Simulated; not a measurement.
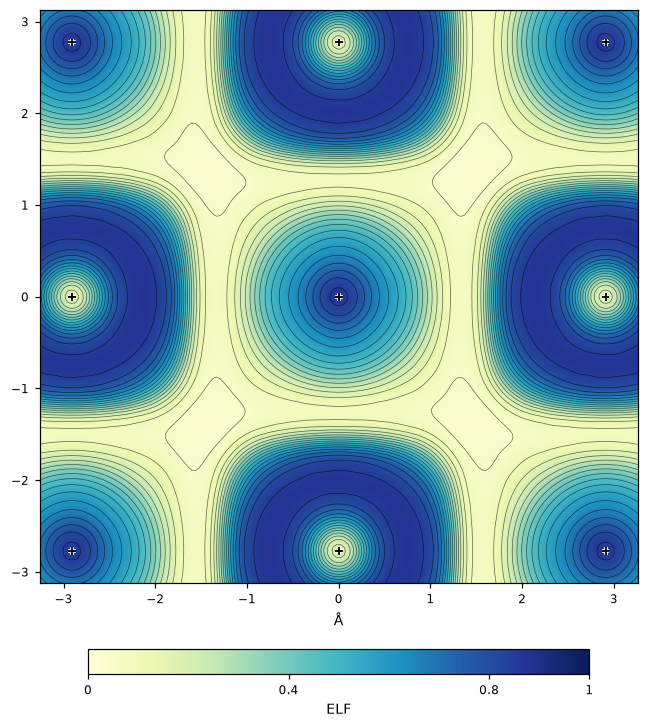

The electron localisation function on a plane through atoms (crosses mark nuclei in the plane).

These are results of an electronic-structure code, DFT, r2SCAN, plane waves, PAW, not measurements.

Candidates:
A. AgF, a = 2.98 Å, b = 2.98 Å, c = 2.98 Å, α = 90.00°, β = 90.00°, γ = 90.00°. Space group Pm-3m; started from the CsCl prototype, which need not be the ambient phase.
B. AgCl, a = 3.92 Å, b = 3.92 Å, c = 5.82 Å, α = 90.00°, β = 90.00°, γ = 90.00°. Space group I4/mmm; started from the rocksalt prototype, which need not be the ambient phase; changed on purpose from its base cell (uniaxial z strain +5.0%).
C. LiF, a = 2.99 Å, b = 3.08 Å, c = 4.29 Å, α = 90.00°, β = 90.00°, γ = 90.00°. Space group Imm2; started from the zincblende prototype, which need not be the ambient phase; changed on purpose from its base cell (shear xy strain -3.2%).

> Which candidate gave the map?

Candidate B: AgCl on the (11̄0) plane of the conventional cell, which holds Ag and Cl. Ag–Cl (2.77 Å): the ELF peaks at about 0.85 in the valence shell of Cl, 0.8 Å from its nucleus, and drops to about 0.10 between the two atoms: no shared electron pair shows on this line. Ag–Cl (2.91 Å): the ELF peaks at about 0.90 in the valence shell of Cl, 0.8 Å from its nucleus, and drops to about 0.10 between the two atoms (no localised pair shows between them).

Cost: 3 timed runs behind this (r2SCAN single point; inputs of 2 atoms) needed 1.8 to 5.9 s of wall time each, on 4 threads (processor not recorded). Launch command: `dft run input.yaml --threads 4 --pin off --max-ram 3686MiB --backend cpu --events-out ev --progress --plain --runs-dir out`. The program was a development build.
